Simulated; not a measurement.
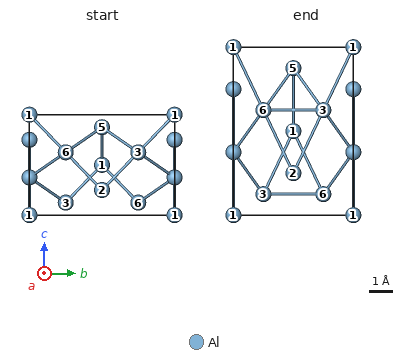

The structure of a crystal of Al (a generated structure, set up in I4_1/amd) (coarse preliminary run) before (left) and after (right) a relaxation, at one scale.

The picture is a ball-and-stick view of the conventional cell (2 times the calculation's cell), seen along the a axis. Lengths and directions refer to the drawn axes.

These are results of DFT PBE, scalar-relativistic, plane waves, PAW, not measurements. Settings: plane-wave cutoff 420 eV; k-point mesh 6 × 6 × 6; occupations gaussian; smearing width 0.1 eV; no spin polarisation; cell and atoms relaxed; force threshold 0.04 eV/Å; at most 70 steps.

Question: What changed between the two?

Answer: The atoms keep their places relative to the cell (all moves are under 0.005 Å). The volume changes by +14.2 %, with a = b 6.418 → 5.303 Å (−17.4 %), c 4.444 → 7.430 Å (+67.2 %). Near-neighbour distances that change, for instance: Al–Al 2.313 → 3.086 Å, Al–Al 3.209 → 2.652 Å, Al–Al 2.527 → 2.639 Å. Among the angles between lasting bonds that change: Al–Al–Al 101.1° → 119.7°, Al–Al–Al 78.9° → 60.3°. The space group, which depends on the tolerance, stays I4_1/amd (No. 141). After 15 accepted moves (18 points after the start) the energy has fallen by 837 meV per atom. All forces vanish by symmetry, so only the cell relaxes. Pressure: 35.50 GPa at the start and 0.01 GPa at the end. The SCF was repeated 3 times at an unchanged geometry on a basis and grid sized afresh for the cell, which shifted the energy by 53.4 meV per atom at most.

Timing: the PBE cell relaxation behind this (6 atoms in its input) needed 47 s of wall time on one thread of AMD EPYC 7R43 (Zen 3), with a peak memory of 0.42 GiB. Command: `dft run input.yaml --threads 1 --pin off --max-ram 2560MiB --backend cpu --events-out ev --progress --plain --runs-dir out`. The host was shared with other jobs. The program was a development build.
